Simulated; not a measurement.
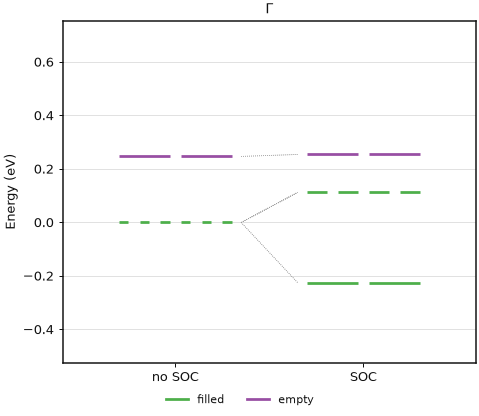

Levels at Γ, each bar one state with spin counted. Zero is the valence top without spin-orbit coupling, and the two sets are aligned on the mean of the six top valence states at Γ.

System: zincblende InAs, space group F-43m (No. 216), 2 atoms in the primitive cell, relaxed with r2SCAN, then under −1 % hydrostatic strain; cubic a = 6.048 Å. Run without spin-orbit coupling: r2SCAN, built-in PAW set, 8×8×8 k mesh, 500 eV cutoff, Fermi-Dirac smearing of 0.02 eV. Run with it: r2SCAN, built-in PAW set, 8×8×8 k mesh, 500 eV cutoff, Fermi-Dirac smearing of 0.02 eV. Neither carries moments.

How does spin-orbit coupling split the valence top at Γ?

Answer. The threefold valence top at Γ (six states with spin) splits into a fourfold level on top and a twofold one 0.34 eV below it, the split-off level.

What happens to the direct gaps?

Answer. The vertical gap goes from 0.25 to 0.14 eV at Γ. A third of the splitting is 0.11 eV, which accounts for the change at Γ: the fourfold level rises by about that much.

And the smallest gap over all k points computed?

Answer. It narrows from 0.25 eV (valence top at Γ, conduction bottom at Γ) to 0.14 eV.

The PAW data sets were made with another functional. LDA, GGA and most meta-GGA functionals understate gaps.

Run times: of two timed runs behind this (inputs of 2 atoms), the shorter took 3.1 s of wall time and the longer 3.8 s, on 2 threads of AMD EPYC 7R13 (Zen 3), plus one NVIDIA H100 GPU for one of the runs. Among them: r2SCAN single point, 3.1 s on 2 threads. The hosts were shared, so the times are rough. The program was a development build.
